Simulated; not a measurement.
## armchair BAs nanoribbon (N = 6, H edges): bands under strain

What gap, if any, does the armchair BAs nanoribbon (N = 6, H edges) have, and how does it change under strain?

Main program and level: unnamed code; DFT PBE, plane waves, PAW; relaxation of a wire's period, in the first sound run; inputs show where later runs differ.

## (1) The structure

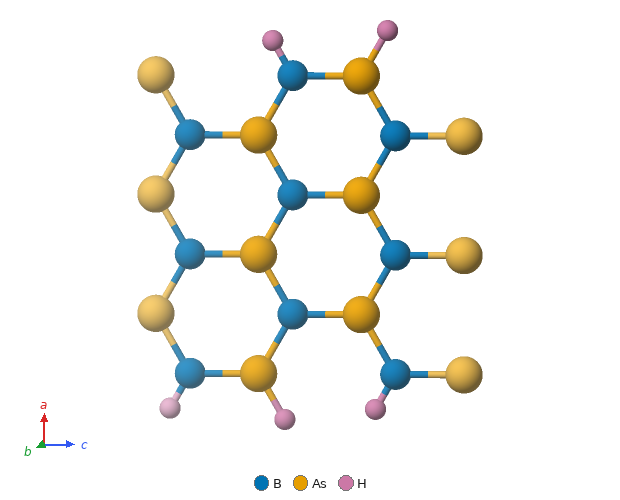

The starting structure, seen from the side, with the c axis across the page (boron blue, arsenic orange, hydrogen pink). Some periodic images of atoms are drawn too.

The cell holds 16 atoms: 6 B, 6 As and 4 H. Its edges and angles: a = 18.085 Å, b = 7.000 Å, c = 5.880 Å, α = 90.0°, β = 90.0°, γ = 90.0°. Vacuum lies along a and b. The structure's axis is c.

## (2) Relaxing the period

Band widths follow the bond lengths, so the wire is relaxed first. The atoms and the third cell vector are free; the box across stays fixed as vacuum. A Fermi-Dirac smearing is set since the result may be a metal. The pressure printed is a third of the stress's trace over the whole box, vacuum included; only the stress along the axis is relaxed.

The input, input.yaml:

```yaml
crystal:
  lattice:
    - [18.085, 0.0, 0.0]
    - [0.0, 7.0, 0.0]
    - [0.0, 0.0, 5.88]
  atoms:
    - { symbol: B, position: [0.265360139, 0.5, 0.0] }
    - { symbol: B, position: [0.453074796, 0.5, 0.0] }
    - { symbol: B, position: [0.640789454, 0.5, 0.0] }
    - { symbol: As, position: [0.265360139, 0.5, 0.333333333] }
    - { symbol: As, position: [0.453074796, 0.5, 0.333333333] }
    - { symbol: As, position: [0.640789454, 0.5, 0.333333333] }
    - { symbol: H, position: [0.789716134, 0.5, 0.402210884] }
    - { symbol: H, position: [0.19353055, 0.5, 0.460884354] }
    - { symbol: B, position: [0.359217467, 0.5, 0.5] }
    - { symbol: B, position: [0.546932125, 0.5, 0.5] }
    - { symbol: B, position: [0.734646783, 0.5, 0.5] }
    - { symbol: As, position: [0.359217467, 0.5, 0.833333333] }
    - { symbol: As, position: [0.546932125, 0.5, 0.833333333] }
    - { symbol: As, position: [0.734646783, 0.5, 0.833333333] }
    - { symbol: H, position: [0.210290787, 0.5, 0.902210884] }
    - { symbol: H, position: [0.806476371, 0.5, 0.960884354] }
kpoints:
  mp_grid: { grid: [1, 1, 14] }
scf:
  occupations: { method: fermi_dirac, width: 0.05 }
hamiltonian:
  xc: pbe
relax:
  cell: { fix: [a, b, alpha, beta, gamma] }
  max_steps: 45
  f_tol: 0.03
```

The run is started by

```console
$ dft run input.yaml --threads 4 --pin off --max-ram 16384MiB --backend cpu --events-out ev --progress --plain --runs-dir out
```

Numbers of over 12 decimals in the logs are rounded to 6 here.

What it wrote:

```text
Engine: dft, x86_64-unknown-linux-gnu
Pseudopotentials: kind: paw
Pseudopotential: B, paw, valence charge 3, recommended cutoff 420 eV (normal), B.paw
Pseudopotential: As, paw, valence charge 15, recommended cutoff 420 eV (normal), As.paw
Pseudopotential: H, paw, valence charge 1, recommended cutoff 420 eV (normal), H.paw
Functional definition: PBE
  parameter kappa = 0.804
  parameter beta = 0.066725
  exchange = pbe_x(kappa = kappa, mu = beta*pi^2/3)
  correlation = pbe_c(beta = beta)
Crystal: 16 atoms, lattice volume = 744.379 Å³
Basis set: ecut = 420 eV, 14561 PW (Γ), exchange–correlation on 250×96×80 points (8 copies of the dense FFT grid, shifted against one another)
Bands: 72, of which v1, the nominal top of the filled ones, is band 56 counted from 1 (55 counted from 0)
Symmetry: 4 space group operations
Space group: Pmc21 (ITA 26), of the structure as read, at distance tolerance 9.1e-5 Å
k-points: 8 of 14 (time reversal used)
Non-local potential: B, projectors of the file, l = 0: 2, l = 1: 2, l = 2: 1
Non-local potential: As, projectors of the file, l = 0: 2, l = 1: 2, l = 2: 3, l = 3: 1
Non-local potential: H, projectors of the file, l = 0: 2, l = 1: 1
PAW form: soft (Blöchl's): semilocal exchange-correlation on the pseudo side does not see the compensation charge
PAW one-centre angular grid: B, 110 points (default); XC on 64 Gauss nodes
PAW one-centre angular grid: As, 590 points (default); XC on 64 Gauss nodes
PAW one-centre angular grid: H, 110 points (default); XC on 64 Gauss nodes
Initial density: superposition of atomic densities (neutral atoms: chi_scale 0, normalization atom), corrected by the library's trained network
Initial wavefunctions: pseudopotential atomic-orbital guess
Functional: x = pbe(κ = 0.804, μ = 0.219515), c = pbe(β = 0.066725)
SCF iter   1: F=—  HF=-30130.437664 eV  |F-HF|=—  |Δ(HF+E_count)|=         —  Δρ=1.69e-3  dr2=5.26e-2  ethr=1.77e-3  ⟨swp⟩=6.5  Hψ=2346  notcnv=0  defer=16
preconditioner: auto → Resta (q_TF=auto, 1.990 Å⁻¹)  ε∞=2.1  [insulator: Δε(μ)=1.059 eV  Ē_g=9.524 eV  σ=0.050 eV  W_gap=1.00  n_scr=96 (ndim 8)  ℏωp=9.8 eV  f_vac=0.618  D(μ)=0.00/eV (n_scr^D=0)  ε∞_Penn≈2.1  vacuum switching on, ρ_ref=6.6e-3 e/Å³]
SCF iter   2: F=—  HF=-30130.454428 eV  |F-HF|=—  |Δ(HF+E_count)|=   1.68e-2  Δρ=8.95e-4  dr2=1.56e-2  ethr=4.70e-5  ⟨swp⟩=3.0  Hψ=866  notcnv=0  defer=74
SCF iter   3: F=—  HF=-30130.457947 eV  |F-HF|=—  |Δ(HF+E_count)|=   3.52e-3  Δρ=4.85e-4  dr2=5.22e-3  ethr=1.39e-5  ⟨swp⟩=2.1  Hψ=711  notcnv=0  defer=74
SCF iter   4: F=—  HF=-30130.459355 eV  |F-HF|=—  |Δ(HF+E_count)|=   1.41e-3  Δρ=1.55e-4  dr2=3.69e-4  ethr=4.66e-6  ⟨swp⟩=2.0  Hψ=649  notcnv=0  defer=74
SCF iter   5: F=—  HF=-30130.459640 eV  |F-HF|=—  |Δ(HF+E_count)|=   2.84e-4  Δρ=5.21e-5  dr2=2.75e-5  ethr=3.30e-7  ⟨swp⟩=2.0  Hψ=686  notcnv=0  defer=74
SCF iter   6: F=—  HF=-30130.459585 eV  |F-HF|=—  |Δ(HF+E_count)|=   5.48e-5  Δρ=2.06e-5  dr2=4.38e-6  ethr=2.45e-8  ⟨swp⟩=2.0  Hψ=781  notcnv=0  defer=74
SCF iter   7: F=—  HF=-30130.459597 eV  |F-HF|=—  |Δ(HF+E_count)|=   1.18e-5  Δρ=7.17e-6  dr2=4.07e-7  ethr=3.91e-9  ⟨swp⟩=2.0  Hψ=692  notcnv=0  defer=74
SCF iter   8: F=-30130.459599 eV  HF=-30130.459599 eV  |F-HF|=2.76e-8  |Δ(HF+E_count)|=   2.03e-6  Δρ=2.07e-6  dr2=3.74e-8  ethr=8.93e-11  ⟨swp⟩=5.0  Hψ=1827  notcnv=0
SCF 1 converged in 8 iterations: F = -30130.459599 eV  dr2 = 3.74e-8
  greatest PAW one-centre occupation: 0.999 electrons in one spin orbital (limit 2), on the As atom at site 12 (counted from 0), in its partial waves of l = 2
relax step   1: F+E_penalty+E_count = -30130.45959867 eV  Δ(F+E_penalty+E_count) = +0.000e0 eV  max|allowed force component| = 1.078e0 eV/Å  Δτ_max = 0.0000 Å  P = -0.196 GPa  Ω = 744.379 Å³  fix = [a, b, alpha, beta, gamma]  reactions: a -0.392, b +0.364 GPa  (8 SCF iters, dr2 threshold 1.00e-7 eV, accepted)
Crystal: 16 atoms, lattice volume = 746.947 Å³
Basis set: ecut = 420 eV, 14593 PW (Γ), exchange–correlation on 250×96×80 points (8 copies of the dense FFT grid, shifted against one another)
Initial density: handed on by an earlier stage of this run
Initial wavefunctions: those handed on with the density
iter 1 solved again at ethr=8.36e-5 eV; its pass at ethr=3.10e-3 eV (dr2=9.36e-2 eV) is discarded
SCF iter   1: F=—  HF=-30130.628323 eV  |F-HF|=—  |Δ(HF+E_count)|=         —  Δρ=4.81e-3  dr2=9.63e-2  ethr=8.36e-5  ⟨swp⟩=4.5  Hψ=2512  notcnv=0
preconditioner: auto → Resta (q_TF=auto, 1.989 Å⁻¹)  ε∞=2.0  [insulator: Δε(μ)=1.036 eV  Ē_g=9.610 eV  σ=0.050 eV  W_gap=1.00  n_scr=96 (ndim 8)  ℏωp=9.8 eV  f_vac=0.615  D(μ)=0.00/eV (n_scr^D=0)  ε∞_Penn≈2.0  vacuum switching on, ρ_ref=6.7e-3 e/Å³]
SCF iter   2: F=—  HF=-30130.614365 eV  |F-HF|=—  |Δ(HF+E_count)|=   1.40e-2  Δρ=2.39e-3  dr2=2.25e-2  ethr=8.36e-5  ⟨swp⟩=2.1  Hψ=717  notcnv=0  defer=5
SCF iter   3: F=—  HF=-30130.613104 eV  |F-HF|=—  |Δ(HF+E_count)|=   1.26e-3  Δρ=4.30e-4  dr2=3.66e-3  ethr=2.01e-5  ⟨swp⟩=2.1  Hψ=876  notcnv=0  defer=5
SCF iter   4: F=—  HF=-30130.612340 eV  |F-HF|=—  |Δ(HF+E_count)|=   7.64e-4  Δρ=1.29e-4  dr2=1.29e-4  ethr=3.27e-6  ⟨swp⟩=2.0  Hψ=707  notcnv=0  defer=5
SCF iter   5: F=—  HF=-30130.612278 eV  |F-HF|=—  |Δ(HF+E_count)|=   6.24e-5  Δρ=5.60e-5  dr2=1.25e-4  ethr=1.15e-7  ⟨swp⟩=2.0  Hψ=775  notcnv=0  defer=6
SCF iter   6: F=—  HF=-30130.612258 eV  |F-HF|=—  |Δ(HF+E_count)|=   2.02e-5  Δρ=1.50e-5  dr2=3.05e-6  ethr=1.11e-7  ⟨swp⟩=2.0  Hψ=652  notcnv=0  defer=6
SCF iter   7: F=-30130.612258 eV  HF=-30130.612258 eV  |F-HF|=1.36e-7  |Δ(HF+E_count)|=   1.33e-7  Δρ=6.64e-6  dr2=2.96e-7  ethr=1.43e-9  ⟨swp⟩=5.0  Hψ=1774  notcnv=0
SCF 2 converged in 7 iterations: F = -30130.612258 eV  dr2 = 2.96e-7
  greatest PAW one-centre occupation: 0.999 electrons in one spin orbital (limit 2), on the As atom at site 13 (counted from 0), in its partial waves of l = 2
relax step   2: F+E_penalty+E_count = -30130.61225790 eV  Δ(F+E_penalty+E_count) = -1.527e-1 eV  max|allowed force component| = 4.604e-1 eV/Å  Δτ_max = 0.1144 Å  P = +0.014 GPa  Ω = 746.947 Å³  energy of the carried Pulay correction = -5.338e-4 eV  fix = [a, b, alpha, beta, gamma]  reactions: a +0.077, b +0.355 GPa  (7 SCF iters, dr2 threshold 1.60e-6 eV, accepted)
Crystal: 16 atoms, lattice volume = 744.571 Å³
iter 1 solved again at ethr=9.27e-6 eV; its pass at ethr=3.10e-3 eV (dr2=1.04e-2 eV) is discarded
SCF iter   1: F=—  HF=-30130.637986 eV  |F-HF|=—  |Δ(HF+E_count)|=         —  Δρ=1.42e-3  dr2=1.18e-2  ethr=9.27e-6  ⟨swp⟩=3.8  Hψ=2149  notcnv=0
preconditioner: auto → Resta (q_TF=auto, 1.990 Å⁻¹)  ε∞=2.0  [insulator: Δε(μ)=1.041 eV  Ē_g=9.621 eV  σ=0.050 eV  W_gap=1.00  n_scr=96 (ndim 8)  ℏωp=9.8 eV  f_vac=0.613  D(μ)=0.00/eV (n_scr^D=0)  ε∞_Penn≈2.0  vacuum switching on, ρ_ref=6.7e-3 e/Å³]
SCF iter   2: F=—  HF=-30130.635349 eV  |F-HF|=—  |Δ(HF+E_count)|=   2.64e-3  Δρ=6.73e-4  dr2=1.83e-3  ethr=9.27e-6  ⟨swp⟩=2.0  Hψ=732  notcnv=0
SCF iter   3: F=—  HF=-30130.635120 eV  |F-HF|=—  |Δ(HF+E_count)|=   2.29e-4  Δρ=1.73e-4  dr2=2.76e-4  ethr=1.63e-6  ⟨swp⟩=2.0  Hψ=710  notcnv=0
SCF iter   4: F=—  HF=-30130.634995 eV  |F-HF|=—  |Δ(HF+E_count)|=   1.25e-4  Δρ=5.68e-5  dr2=6.86e-5  ethr=2.46e-7  ⟨swp⟩=2.0  Hψ=755  notcnv=0
SCF iter   5: F=—  HF=-30130.634986 eV  |F-HF|=—  |Δ(HF+E_count)|=   8.92e-6  Δρ=2.17e-5  dr2=4.95e-6  ethr=6.13e-8  ⟨swp⟩=2.0  Hψ=663  notcnv=0
SCF iter   6: F=-30130.634986 eV  HF=-30130.634986 eV  |F-HF|=1.35e-8  |Δ(HF+E_count)|=   1.72e-7  Δρ=7.36e-6  dr2=3.72e-7  ethr=1.43e-9  ⟨swp⟩=5.0  Hψ=1783  notcnv=0
SCF 3 converged in 6 iterations: F = -30130.634986 eV  dr2 = 3.72e-7
  greatest PAW one-centre occupation: 0.999 electrons in one spin orbital (limit 2), on the As atom at site 3 (counted from 0), in its partial waves of l = 2
relax step   3: F+E_penalty+E_count = -30130.63498618 eV  Δ(F+E_penalty+E_count) = -2.273e-2 eV  max|allowed force component| = 9.752e-2 eV/Å  Δτ_max = 0.0245 Å  P = +0.092 GPa  Ω = 744.571 Å³  energy of the carried Pulay correction = -4.009e-5 eV  fix = [a, b, alpha, beta, gamma]  reactions: a -0.034, b +0.355 GPa  (6 SCF iters, dr2 threshold 1.60e-6 eV, accepted)
[...]
relax step   4: F+E_penalty+E_count = -30130.63601415 eV  Δ(F+E_penalty+E_count) = -1.028e-3 eV  max|allowed force component| = 6.174e-3 eV/Å  Δτ_max = 0.0060 Å  P = +0.123 GPa  Ω = 744.519 Å³  energy of the carried Pulay correction = -2.925e-5 eV  fix = [a, b, alpha, beta, gamma]  reactions: a +0.010, b +0.354 GPa  (6 SCF iters, dr2 threshold 5.94e-7 eV, accepted)
Initial wavefunctions: pseudopotential atomic-orbital guess (no wavefunctions were taken with the density)
iter 1 solved again at ethr=9.52e-8 eV; its pass at ethr=3.10e-3 eV (dr2=1.07e-4 eV) is discarded
SCF iter   1: F=—  HF=-30130.636145 eV  |F-HF|=—  |Δ(HF+E_count)|=         —  Δρ=3.24e-6  dr2=2.66e-8  ethr=9.52e-8  ⟨swp⟩=3.5  Hψ=3901  notcnv=0
eigensolver tolerance schedule: the retry pair's looser diagonalisation over-reported the residual by 4006.75 of it (diagonalisation noise at 0.14 of the residual, at the tolerance the schedule requests for it); recorded, not acted on — ethr = c·dr2/N_el stays at c = 1.0e-1
preconditioner: auto → Resta (q_TF=auto, 1.990 Å⁻¹)  ε∞=2.0  [insulator: Δε(μ)=1.051 eV  Ē_g=9.622 eV  σ=0.050 eV  W_gap=1.00  n_scr=96 (ndim 8)  ℏωp=9.8 eV  f_vac=0.614  D(μ)=0.00/eV (n_scr^D=0)  ε∞_Penn≈2.0  vacuum switching on, ρ_ref=6.7e-3 e/Å³]
SCF iter   2: F=—  HF=-30130.636061 eV  |F-HF|=—  |Δ(HF+E_count)|=   8.46e-5  Δρ=1.78e-6  dr2=8.97e-9  ethr=2.38e-11  ⟨swp⟩=3.1  Hψ=1230  notcnv=0
SCF iter   3: F=—  HF=-30130.636064 eV  |F-HF|=—  |Δ(HF+E_count)|=   3.36e-6  Δρ=8.25e-7  dr2=2.32e-9  ethr=8.01e-12  ⟨swp⟩=3.0  Hψ=1101  notcnv=0
SCF iter   4: F=—  HF=-30130.636065 eV  |F-HF|=—  |Δ(HF+E_count)|=   5.86e-7  Δρ=1.59e-7  dr2=1.02e-9  ethr=2.07e-12  ⟨swp⟩=3.0  Hψ=842  notcnv=0
SCF iter   5: F=-30130.636065 eV  HF=-30130.636065 eV  |F-HF|=4.16e-8  |Δ(HF+E_count)|=   2.45e-8  Δρ=8.46e-8  dr2=1.26e-10  ethr=1.00e-12  ⟨swp⟩=3.9  Hψ=2031  notcnv=0
SCF 5 converged in 5 iterations: F = -30130.636065 eV  dr2 = 1.26e-10
relax step   5: F+E_penalty+E_count = -30130.63606467 eV  Δ(F+E_penalty+E_count) = -5.052e-5 eV  max|allowed force component| = 6.193e-3 eV/Å  Δτ_max = 0.0000 Å  P = +0.122 GPa  Ω = 744.519 Å³  fix = [a, b, alpha, beta, gamma]  reactions: a +0.009, b +0.354 GPa  stress off target by 3.76e-3 GPa on what of the cell is left free  SCF on the basis re-selected at this cell (its energy is not comparable with the rows above)  (5 SCF iters)
basis re-selected at this cell: Δ(F+E_penalty+E_count) = -5.052e-5 eV, ΔP = -0.000 GPa vs the last step (what re-selecting the basis moved, of the pressure what is left beyond the Pulay correction that the steps carried, after the strain that the cell walked since its last selection, with what the two solves' SCF thresholds leave and, on support functions, any second-order correction that the steps lacked; it is no m [...]
SCF converged after 5 iterations
Free energy (F): -30130.636065 eV
Harris-Foulkes:  -30130.636065 eV  (|F-HF|=4.16e-8)
Internal energy: -30130.636059 eV  (E = F + TS)
E sigma→0 (E₀):  -30130.636062 eV
Entropy (-TS):   -0.000005 eV (-0.000 meV/atom)
Fermi energy:    -0.717328 eV
--- Per-component energies (eV) ---
  E_band       = -2564.692364
  E_kinetic    = 949.014237
  E_local      = -36399.865835  (includes V_loc(G=0)·N_el)
  E_nonlocal   = -3938.650714
  E_hartree    = 18100.169965
  E_xc         = -692.789804
  E_vxc        = -735.739398  (∫ρ·V_xc dr)
  E_paw        = -11493.276211  (= ΣΔE_a)
  E_vpaw       = 1360.215285  (= ΣTr[D̂ρ^β])
  E_aug_tail   = -0.004932  (compensation charges beyond the density's cutoff)
  E_ewald      = 3344.767233
  E_smearing   = -0.000005  (= −TS)
  E_closure    = -0.000000  (closes the sum)
  Σ components = -30130.636065   (vs F -30130.636065, Δ=0.00e0)
--- Forces (eV/Å), atoms counted from 1 ---
  atom   1  B     -0.00474358     0.00000000    -0.00450608
  atom   2  B     -0.00619256     0.00000000    -0.00116905
  atom   3  B     -0.00326602     0.00000000    -0.00201879
  atom   4  As    -0.00311484     0.00000000     0.00309806
  atom   5  As    -0.00032871     0.00000000     0.00323353
  atom   6  As     0.00136411    -0.00000000     0.00184169
  atom   7  H      0.00111957    -0.00000000     0.00050073
  atom   8  H      0.00331465    -0.00000000    -0.00098229
  atom   9  B      0.00326602    -0.00000000    -0.00201879
  atom  10  B      0.00619256    -0.00000000    -0.00116905
  atom  11  B      0.00474358    -0.00000000    -0.00450608
  atom  12  As    -0.00136411     0.00000000     0.00184169
  atom  13  As     0.00032871    -0.00000000     0.00323353
  atom  14  As     0.00311484    -0.00000000     0.00309806
  atom  15  H     -0.00111957     0.00000000     0.00050073
  atom  16  H     -0.00331465     0.00000000    -0.00098229
  max |Σ_I F_I| component: 4.38e-6 eV/Å
--- Stress (GPa, compression-positive) ---
        0.008798      -0.000000       0.000000
       -0.000000       0.354171      -0.000000
        0.000000      -0.000000       0.003756
  P = ⅓ Tr σ = 0.1222 GPa (1.222 kbar)
--- Relaxed structure (4 steps of the walk, 4 accepted, 1 SCFs on fresh bases) ---
  F+E_penalty+E_count = -30130.63606467 eV   max|allowed force component| = 6.193e-3 eV/Å   (the final SCF, on the basis selected at the relaxed cell)
  cell:  # Å, volume = 744.5191 Å³
    - [18.085, 0.0, 0.0]
    - [0.0, 7.0, 0.0]
    - [0.0, 0.0, 5.881110]
  atoms:
    - { symbol: B, position: [0.265729, 0.5, 0.000280793] }
    - { symbol: B, position: [0.452835, 0.5, 0.00289837] }
    - { symbol: B, position: [0.639644, 0.5, 0.00381294] }
    - { symbol: As, position: [0.270513, 0.5, 0.324767] }
    - { symbol: As, position: [0.453396, 0.5, 0.335646] }
    - { symbol: As, position: [0.640613, 0.5, 0.337803] }
    - { symbol: H, position: [0.792250, 0.5, 0.403435] }
    - { symbol: H, position: [0.198931, 0.5, 0.454452] }
    - { symbol: B, position: [0.360356, 0.5, 0.503813] }
    - { symbol: B, position: [0.547165, 0.5, 0.502898] }
    - { symbol: B, position: [0.734271, 0.5, 0.500281] }
    - { symbol: As, position: [0.359387, 0.5, 0.837803] }
    - { symbol: As, position: [0.546604, 0.5, 0.835646] }
    - { symbol: As, position: [0.729487, 0.5, 0.824767] }
    - { symbol: H, position: [0.207750, 0.5, 0.903435] }
    - { symbol: H, position: [0.801069, 0.5, 0.954452] }
```

Wall time 23 s (4 threads of Intel Xeon Platinum 8559C (Emerald Rapids), shared host); peak memory 1.5 GiB.

The steps of the relaxation:

```csv
step,energy less that of the first step (eV),largest force component (eV/Å),pressure (GPa),volume (Å³)
1,0.0000,1.0779,-0.20,744.38
2,-0.1527,0.4604,0.01,746.95
3,-0.1754,0.0975,0.09,744.57
4,-0.1764,0.0062,0.12,744.52
5*,-0.1765,0.0062,0.12,744.52
```

Relaxation steps marked * repeat the geometry before them on a plane-wave basis chosen anew for their cell, so energy and pressure can jump there.

Forces are held to the 4 operations that the run works with; a distortion that breaks them can't arise in this run.

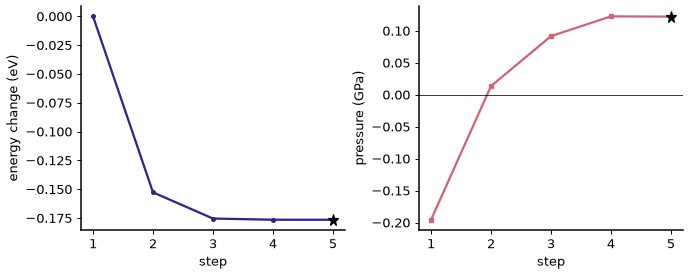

Energy and pressure along the relaxation. Stars mark steps on a basis chosen anew.

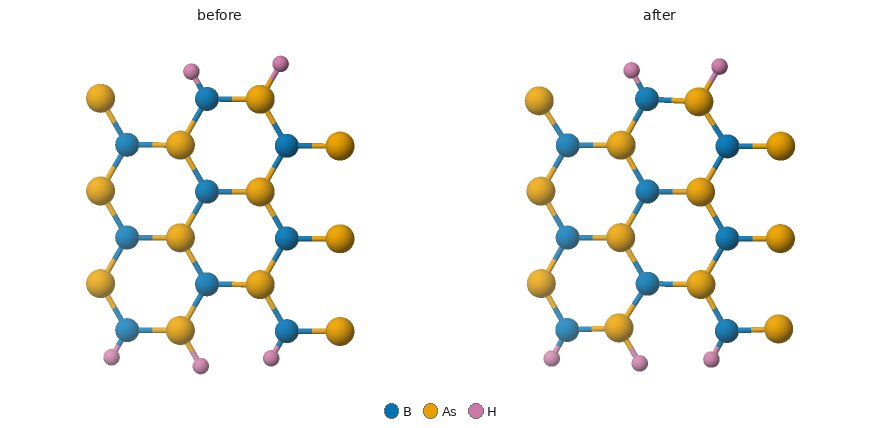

Before and after, at one scale.

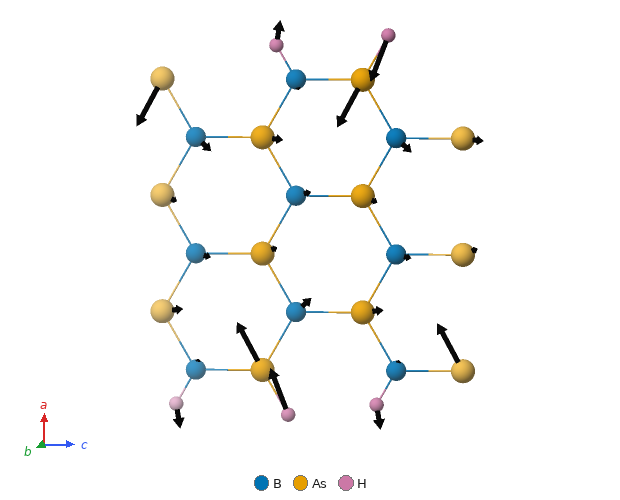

Displacements in the relaxation, exaggerated, measured against the changing cell; the longest in the cell stands for 0.11 Å. Some periodic images of atoms are drawn too.

```csv
cell as run,before,after,change
c (Å),5.880,5.881,+0.0 %
```

The atoms that moved most (Å, along periodic axes as changes of fractional coordinates times the final cell, across vacuum about the mean position):

```csv
atom,dx,dy,dz,length
As14,-0.093,0.000,-0.050,0.106
As4,0.093,0.000,-0.050,0.106
H8,0.098,0.000,-0.038,0.105
H16,-0.098,0.000,-0.038,0.105
H7,0.046,0.000,0.007,0.046
H15,-0.046,0.000,0.007,0.046
B9,0.021,0.000,0.022,0.030
B3,-0.021,0.000,0.022,0.030
```

Numbers from this step:

```
cell length along the wire : 5.881 Å
```

The cell's length comes to 5.881 Å with spin left out.

(Part 1 of 3 ends here.)

[Logs are printed without paths, hosts, clocks, repeated set-up lines and the standing remarks that a program may print on its own settings, such as how far it seeks lower states.]

[Hosts, paths, dates, database ids (printed as entryN), source tags and the programs' standing remarks are cut or masked in the printed files.]
